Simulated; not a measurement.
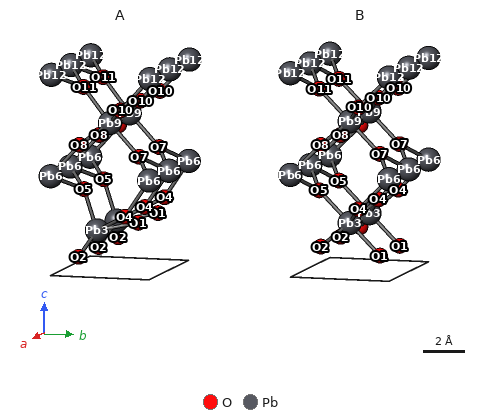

Two geometries of a slab of composition PbO2 (cut from the P4_2/mnm phase), drawn at one scale. One is the start of a relaxation, the other its converged end. A ball-and-stick model of the 2 × 1 repeat of the cell, outlined in the plane, without the vacuum, seen slightly off an axis.

Method: DFT PBE, scalar-relativistic, plane waves, PAW. Set-up: plane-wave cutoff 420 eV; k-point mesh 10 × 7 × 1; occupations gaussian; smearing width 0.1 eV; no spin polarisation; dipole correction; atoms relaxed in a fixed cell; force threshold 0.02 eV/Å; at most 60 steps.

### Which of the two is the end point?

Structure A is the relaxed one. The slab is the (1 0 0) face of PbO2. Over 14 accepted moves (15 points after the start) the energy falls by 1.678 eV per cell of the calculation. Largest force component: 0.91 eV/Å at the start, 0.017 eV/Å at the end. The line search rejected the trial step at point 12 of the run, counted from 0. The atom that moves furthest relative to the layer's centre is O1 (1.64 Å along the normal (+c)). By element the largest moves are O 1.64 Å, Pb 0.77 Å. The cell stays as it was. Some distances before and after: O1–O4 3.125 → 1.812 Å, Pb3–O4 2.206 → 2.796 Å, O2–Pb3 2.206 → 2.084 Å, Pb3–O5 2.214 → 2.142 Å. Among the angles between lasting bonds that change: O1–Pb3–O5 180.0° → 95.7°, O2–Pb3–O5 90.0° → 115.8°, O1–Pb3–O2 90.0° → 108.2°.

Timing: the PBE relaxation behind this (12 atoms in its input) needed 15 min (wall time) on 2 threads of Arm Neoverse V1, with a peak memory of 1 GiB. Command: `dft run input.yaml --threads 2 --pin off --max-ram 5632MiB --backend cpu --events-out ev --progress --plain --runs-dir out`. The host was shared, and the program was a development build.
